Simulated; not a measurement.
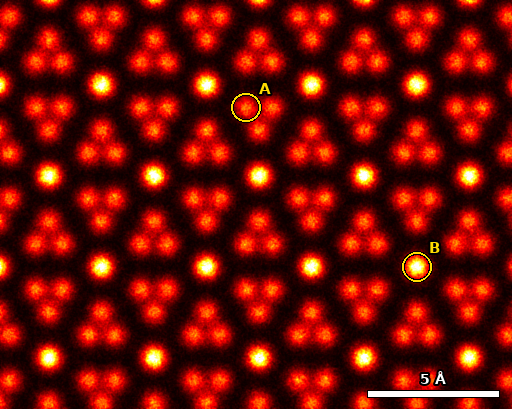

Dark-field STEM-like image of Re (Pm-3n, No. 223) along [111]. Simulated incoherent Z contrast: every atom adds Z^1.6 spread by a probe of 0.69 Å full width; channelling and multiple scattering are left out. Shot noise was added. Atomic positions: a calculation's starting geometry; the starting structure was generated, so it need not be a known form of this composition.

**Which atoms make up the marked columns?**

A: Re (1 Re per 8.61 Å along the beam; about 50 % of the brightest peak). B: Re (2 Re per 8.61 Å along the beam; the brightest kind). Brightness is counted from the darkest point of the image.

The run behind this took 1.8 s of wall time on 4 threads of Intel Xeon Platinum 8259CL (Skylake/Cascade Lake). Shared host; development build.
